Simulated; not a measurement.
```
Mg Zn O
1.0
     5.34348    0.00000    0.00000
     0.00000    5.34348    0.00000
     0.00000    0.00000    5.34348
Mg Zn O
2 6 8
Direct
  0.00000 0.00000 0.00000
  0.50000 0.50000 0.50000
  0.50000 0.00000 0.00000
  0.00000 0.50000 0.50000
  0.00000 0.50000 0.00000
  0.50000 0.00000 0.50000
  0.00000 0.00000 0.50000
  0.50000 0.50000 0.00000
  0.79050 0.20950 0.20950
  0.29050 0.70950 0.70950
  0.20950 0.79050 0.20950
  0.70950 0.29050 0.70950
  0.20950 0.20950 0.79050
  0.70950 0.70950 0.29050
  0.29050 0.29050 0.29050
  0.79050 0.79050 0.79050
```

Space group I-43m; a cell that goes back to a database of computed crystals (as listed there, or changed since), not necessarily the ambient phase; started from the NbTl3S4-217 prototype, which need not be the ambient phase.

Theory: DFT, PBEsol, plane waves, PAW.

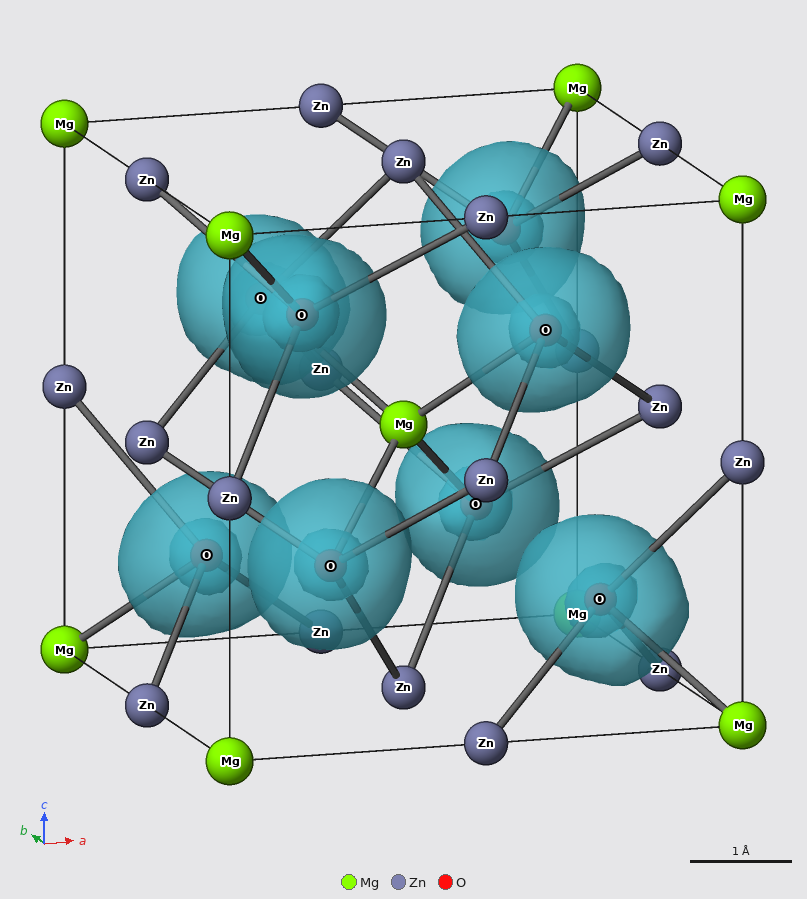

MgZn₃O₄. Isosurface of the ELF at 0.7 (cyan), seen slightly off an axis. Only the valence region is drawn (cores and ρ < 0.01 e/Å³ removed). Sticks mark near contacts.

In a PAW calculation such maps are meaningful between the atoms, not at the nuclei.

Q: What do the ELF domains correspond to?

A: At this value the surface marks out eight regions wrapped around O (the valence shell of each), counted in one cell of 16 atoms. Any copies at cell faces, edges or corners count once. Along the contacts the grid gives the following. Mg–O (1.94 Å): the ELF peaks at about 0.85 in the valence shell of O, 0.7 Å from its nucleus, and is about 0.35 at the midpoint (a closed-shell, largely ionic contact). Zn–O (2.22 Å): the ELF peaks at about 0.80 in the valence shell of O, 0.6 Å from its nucleus, and is about 0.20 at the midpoint: no localised pair shows between them.

The PBEsol relaxation behind this (8 atoms in its input) took 20 s of wall time on 4 threads of Arm Neoverse V1, with a peak memory of 0.42 GiB. Command: `dft run input.yaml --threads 4 --pin off --max-ram 4608MiB --backend cpu --events-out ev --progress --plain --runs-dir out`. The host was shared, so the time is rough. The program was a development build.
